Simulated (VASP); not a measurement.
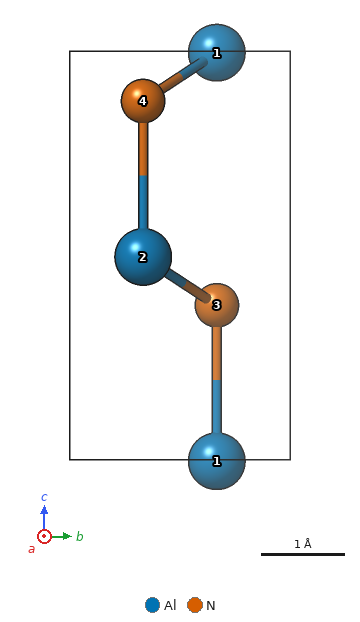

*The structure as given in the input (ball-and-stick view of the cell of the calculation, along the a axis; atoms are numbered from 1 in the order of the input).*

AlN: band-structure calculation

System: AlN (P2₁, 4 atoms in the cell).
Method: DFT, HSE06, plane waves, PAW (VASP 6.6.1).

The structure was built on a prototype by a generator. The geometry comes from this level: r2SCAN (a point of a series of strains). It belongs to a series of runs on one base structure; here: shear_xy strain -5.0%.

OSZICAR
```
N       E                     dE             d eps       ncg     rms          rms(c)
DAV:   1    -0.348473892688E+02   -0.34847E+02   -0.91251E-01  2760   0.589E+00    0.125E+01
DAV:   2    -0.348530322402E+02   -0.56430E-02   -0.11258E-02  2536   0.824E-01    0.820E+00
DAV:   3    -0.348518944180E+02    0.11378E-02   -0.30208E-04  2576   0.150E-01    0.490E+00
DAV:   4    -0.348514822045E+02    0.41221E-03   -0.87408E-05  2584   0.696E-02    0.289E+00
DAV:   5    -0.348513509331E+02    0.13127E-03   -0.31276E-05  2632   0.401E-02    0.166E+00
DAV:   6    -0.348513066840E+02    0.44249E-04   -0.96678E-06  2880   0.242E-02    0.955E-01
DAV:   7    -0.348512920210E+02    0.14663E-04   -0.36102E-06  2584   0.158E-02    0.552E-01
DAV:   8    -0.348512875649E+02    0.44561E-05   -0.12552E-06  2584   0.905E-03    0.318E-01
DAV:   9    -0.348512861769E+02    0.13880E-05   -0.46068E-07  2536   0.537E-03    0.182E-01
DAV:  10    -0.348512858864E+02    0.29049E-06   -0.14214E-07  1672   0.324E-03    0.107E-01
DAV:  11    -0.348512858658E+02    0.20609E-07   -0.80455E-08  1176   0.245E-03
   1 F= -.34851286E+02 E0= -.34851286E+02  d E =-.604581E-15
       N       E                     dE             ncg
DAV:   1     0.153611200332E+04   -0.24424E+04      224
DAV:   2     0.102851704769E+04   -0.50759E+03      304
DAV:   3     0.989207546477E+03   -0.39310E+02      288
DAV:   4     0.988655151472E+03   -0.55240E+00      296
DAV:   5     0.988649786625E+03   -0.53648E-02      296
DAV:   6     0.988649656556E+03   -0.13007E-03      312
DAV:   7     0.988649653622E+03   -0.29338E-05      240
DAV:   8     0.988649653510E+03   -0.11220E-06      256
DAV:   9     0.988649653506E+03   -0.39014E-08      200
```

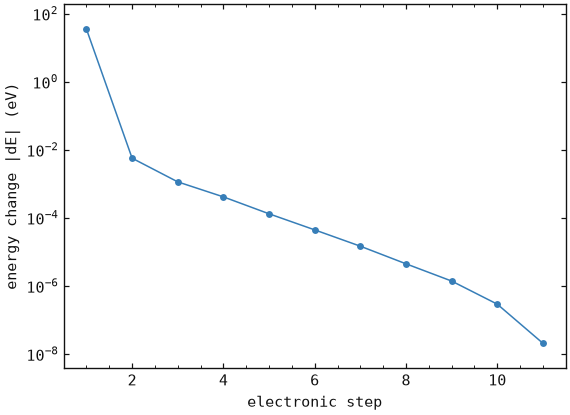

*Convergence of the self-consistent field: energy change |dE| against the electronic step.*

It takes 11 electronic steps.

Parts of OUTCAR
```
k-points           NKPTS =     60   k-points in BZ     NKDIM =    144   number of bands    NBANDS=     16

   NELECT =      16.0000    total number of electrons

   dimension x,y,z NGX =    24 NGY =   24 NGZ =   40
   dimension x,y,z NGXF=    48 NGYF=   48 NGZF=   80

  energy-cutoff  :      520.00
  volume of cell :       41.59
      direct lattice vectors                 reciprocal lattice vectors
     3.106693759 -0.077667344  0.000000000     0.326735833  0.194009137  0.000000000
    -1.620608772  2.729309389  0.000000000     0.009297848  0.371913928  0.000000000
     0.000000000  0.000000000  4.978591551     0.000000000  0.000000000  0.200860020

 k-points in reciprocal lattice and weights: KPOINTS created by Atomic Simulation Env
   0.00000000  0.00000000  0.00000000       0.007
   0.16666667  0.00000000  0.00000000       0.014
   0.33333333 -0.00000000  0.00000000       0.014
   0.50000000  0.00000000  0.00000000       0.007
  -0.00000000  0.16666667  0.00000000       0.014
   0.16666667  0.16666667  0.00000000       0.014
   0.33333333  0.16666667  0.00000000       0.014
   0.50000000  0.16666667  0.00000000       0.014
  -0.33333333  0.16666667  0.00000000       0.014
  -0.16666667  0.16666667  0.00000000       0.014
   0.00000000  0.33333333  0.00000000       0.014
   0.16666667  0.33333333  0.00000000       0.014
   0.33333333  0.33333333  0.00000000       0.014
   0.50000000  0.33333333  0.00000000       0.014
  -0.33333333  0.33333333  0.00000000       0.014
  -0.16666667  0.33333333  0.00000000       0.014
   0.00000000  0.50000000  0.00000000       0.007
   0.16666667  0.50000000  0.00000000       0.014
   0.33333333  0.50000000  0.00000000       0.014
   0.50000000  0.50000000  0.00000000       0.007
   0.00000000  0.00000000  0.25000000       0.014
   0.16666667  0.00000000  0.25000000       0.028
   0.33333333 -0.00000000  0.25000000       0.028
   0.50000000  0.00000000  0.25000000       0.014
  -0.00000000  0.16666667  0.25000000       0.028
   0.16666667  0.16666667  0.25000000       0.028
   0.33333333  0.16666667  0.25000000       0.028
   0.50000000  0.16666667  0.25000000       0.028
  -0.33333333  0.16666667  0.25000000       0.028
  -0.16666667  0.16666667  0.25000000       0.028
   0.00000000  0.33333333  0.25000000       0.028
   0.16666667  0.33333333  0.25000000       0.028
   0.33333333  0.33333333  0.25000000       0.028
   0.50000000  0.33333333  0.25000000       0.028
  -0.33333333  0.33333333  0.25000000       0.028
  -0.16666667  0.33333333  0.25000000       0.028
   0.00000000  0.50000000  0.25000000       0.014
   0.16666667  0.50000000  0.25000000       0.028
   0.33333333  0.50000000  0.25000000       0.028
   0.50000000  0.50000000  0.25000000       0.014
   0.00000000  0.00000000  0.50000000       0.007
   0.16666667  0.00000000  0.50000000       0.014
   0.33333333 -0.00000000  0.50000000       0.014
   0.50000000  0.00000000  0.50000000       0.007
  -0.00000000  0.16666667  0.50000000       0.014
   0.16666667  0.16666667  0.50000000       0.014
   0.33333333  0.16666667  0.50000000       0.014
   0.50000000  0.16666667  0.50000000       0.014
  -0.33333333  0.16666667  0.50000000       0.014
  -0.16666667  0.16666667  0.50000000       0.014
   0.00000000  0.33333333  0.50000000       0.014
   0.16666667  0.33333333  0.50000000       0.014
   0.33333333  0.33333333  0.50000000       0.014
   0.50000000  0.33333333  0.50000000       0.014
  -0.33333333  0.33333333  0.50000000       0.014
  -0.16666667  0.33333333  0.50000000       0.014
   0.00000000  0.50000000  0.50000000       0.007
   0.16666667  0.50000000  0.50000000       0.014
   0.33333333  0.50000000  0.50000000       0.014
   0.50000000  0.50000000  0.50000000       0.007

 E-fermi :   5.3345

 k-point     1 :       0.0000    0.0000    0.0000
  band No.  band energies     occupation
      1     -11.4391      2.00000
      2      -9.1422      2.00000
      3      -1.2401      2.00000
      4       4.1095      2.00000
      5       4.5719      2.00000
      6       4.9063      2.00000
      7       5.2301      2.00000
      8       5.2846      2.00000
      9      10.8562      0.00000
     10      13.3638      0.00000
     11      17.5387      0.00000
     12      17.8414      0.00000
     13      18.7268      0.00000
     14      19.8086      0.00000
     15      20.1415      0.00000
     16      20.6117      0.00000

 k-point     2 :       0.1667    0.0000    0.0000
  band No.  band energies     occupation
      1     -11.0466      2.00000
      2      -8.9216      2.00000
      3      -0.7624      2.00000
      4       3.0205      2.00000
      5       3.6453      2.00000
      6       3.8209      2.00000
      7       4.8052      2.00000
      8       5.1172      2.00000
      9      12.1637      0.00000
     10      14.2923      0.00000
     11      16.1638      0.00000
     12      17.0662      0.00000
     13      18.7641      0.00000
     14      19.3013      0.00000
     15      19.3967      0.00000
     16      19.7004      0.00000

 k-point     3 :       0.3333   -0.0000    0.0000
  band No.  band energies     occupation
      1     -10.0363      2.00000
      2      -8.5161      2.00000
      3       0.5349      2.00000
      4       0.5404      2.00000
      5       1.7922      2.00000
      6       2.9477      2.00000
      7       4.4254      2.00000
      8       4.4471      2.00000
      9      12.6548      0.00000
     10      13.2699      0.00000
     11      14.6746      0.00000
     12      17.4115      0.00000
     13      17.7776      0.00000
     14      18.9743      0.00000
     15      19.4084      0.00000
     16      21.4653      0.00000

 k-point     4 :       0.5000    0.0000    0.0000
  band No.  band energies     occupation
      1      -9.2258      2.00000
      2      -8.4906      2.00000
      3      -0.5685      2.00000
      4       0.8696      2.00000
      5       1.7480      2.00000
      6       2.6467      2.00000
      7       3.5081      2.00000
      8       4.2610      2.00000
      9      12.0913      0.00000
     10      12.2554      0.00000
     11      14.7058      0.00000
     12      17.1933      0.00000
     13      17.5429      0.00000
     14      19.6791      0.00000
     15      20.1758      0.00000
     16      22.1575      0.00000

 k-point     5 :      -0.0000    0.1667    0.0000
  band No.  band energies     occupation
      1     -11.0640      2.00000
      2      -8.9377      2.00000
      3      -0.7815      2.00000
      4       2.8226      2.00000
      5       3.6569      2.00000
      6       3.9616      2.00000
      7       4.9670      2.00000
      8       5.0975      2.00000
      9      12.1716      0.00000
     10      14.4559      0.00000
     11      16.1142      0.00000
     12      16.7123      0.00000
     13      18.9851      0.00000
     14      19.4229      0.00000
     15      19.6167      0.00000
     16      19.8323      0.00000

 [... the levels of 54 k-points are left out ...]

 k-point    60 :       0.5000    0.5000    0.5000
  band No.  band energies     occupation
      1      -9.0155      2.00000
      2      -9.0155      2.00000
      3      -0.9462      2.00000
      4      -0.9462      2.00000
      5       3.7865      2.00000
      6       3.7865      2.00000
      7       4.0059      2.00000
      8       4.0059      2.00000
      9      11.9985      0.00000
     10      11.9985      0.00000
     11      16.3089      0.00000
     12      16.3089      0.00000
     13      19.0019      0.00000
     14      19.0019      0.00000
     15      20.8579      0.00000
     16      20.8579      0.00000

  Total       -0.2920177     -0.0415062     -0.2864553      1.7433948      0.0000000      0.0000000
  in kB      -11.2501213     -1.5990456    -11.0358295     67.1651260      0.0000000      0.0000000
  external PRESSURE =      -7.9616654 kB  Pullay stress =       0.0000000 kB

 POSITION                                       TOTAL-FORCE (eV/Angst)
 -----------------------------------------------------------------------------------
     -0.03691      1.79366      4.96208         0.000280      0.000682     -0.004866
      1.52299      0.85799      2.47278        -0.000280     -0.000682     -0.004866
     -0.01990      1.79489      1.88348         0.003554      0.000927      0.004866
      1.50599      0.85675      4.37278        -0.003554     -0.000927      0.004866
 -----------------------------------------------------------------------------------
    total drift:                                0.000000      0.000000     -0.000360

  FREE ENERGIE OF THE ION-ELECTRON SYSTEM (eV)
  ---------------------------------------------------
  free  energy   TOTEN  =       -34.8512858658 eV

  energy  without entropy=      -34.8512858658  energy(sigma->0) =      -34.85128587
```

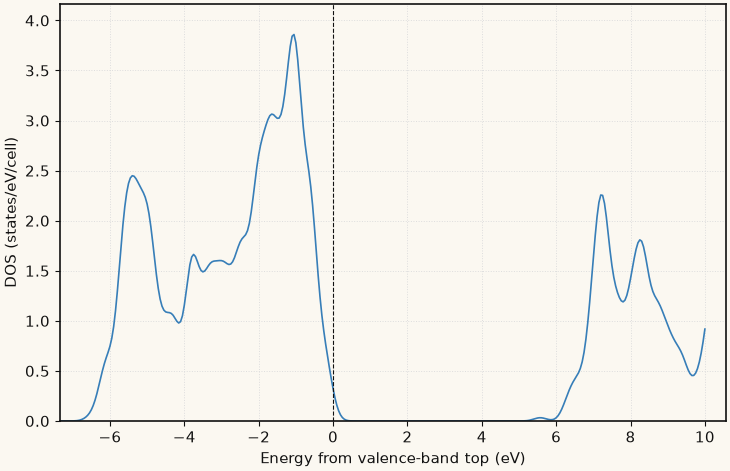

*Density of states (the curve is built from the levels of the k mesh with Gaussians 0.4 eV wide, which also blur the band edges), with energies from the valence-band top.*

There is a gap of 5.57 eV on the k-point mesh. Small ripples come from the finite k-point mesh.

The run was set up as follows.

INCAR
```
AEXX = 0.250000
ENCUT = 520.000000
HFSCREEN = 0.207900
SIGMA = 0.010000
EDIFF = 1.00e-07
ALGO = Normal
GGA = PE
PREC = Accurate
PRECFOCK = Fast
IBRION = -1
ISIF = 2
ISMEAR = 0
ISTART = 1
NBANDS = 16
NELM = 120
NSW = 0
LASPH = .TRUE.
LCHARG = .FALSE.
LHFCALC = .TRUE.
LWAVE = .FALSE.
LREAL = .FALSE.
```

KPOINTS
```
KPOINTS created by Atomic Simulation Environment
0
Gamma
6 6 4
0 0 0
```

KPOINTS_OPT
```
special points
7
Reciprocal
0.0000000000 0.0000000000 0.0000000000 1
0.5000000000 0.0000000000 0.0000000000 1
0.3333333333 0.3333333333 0.0000000000 1
0.0000000000 0.0000000000 0.5000000000 1
0.5000000000 0.0000000000 0.5000000000 1
0.3333333333 0.3333333333 0.5000000000 1
-0.0052080000 -0.0052080000 0.0000000000 1
```

POSCAR
```
Al N
 1.0000000000000000
     3.1066937589000001   -0.0776673440000000    0.0000000000000000
    -1.6206087724000000    2.7293093889000000    0.0000000000000000
     0.0000000000000000    0.0000000000000000    4.9785915513000001
 Al  N
   2   2
Cartesian
 -0.0369067480091548  1.7936567778210792 -0.0165122868467313
  1.5229917345091553  0.8579852670789202  2.4727834888032687
 -0.0199010154827172  1.7948914703541266  1.8834841185842313
  1.5059860019827176  0.8567505745458729  4.3727798942342311
```

Launched with:
```bash
mpirun -np 1 vasp_std
```

Summary

| quantity | value |
| --- | --- |
| outcome | converged |
| space group (tolerance 0.01 Å) | P2₁ (4) |
| electrons treated | 16 |
| free energy | −34.8513 eV |
| Fermi energy | 5.335 eV |
| band gap | 5.57 eV |
| pressure | −0.80 GPa |
| largest force (length of the vector) | 0.006 eV/Å |
| hardware | 1 CPU thread, shared host |
| wall time | 73 min |
| peak memory | 0.37 GiB |

Hardware used: one MPI rank of Intel Xeon Platinum 8488C. The machine was shared with other jobs.
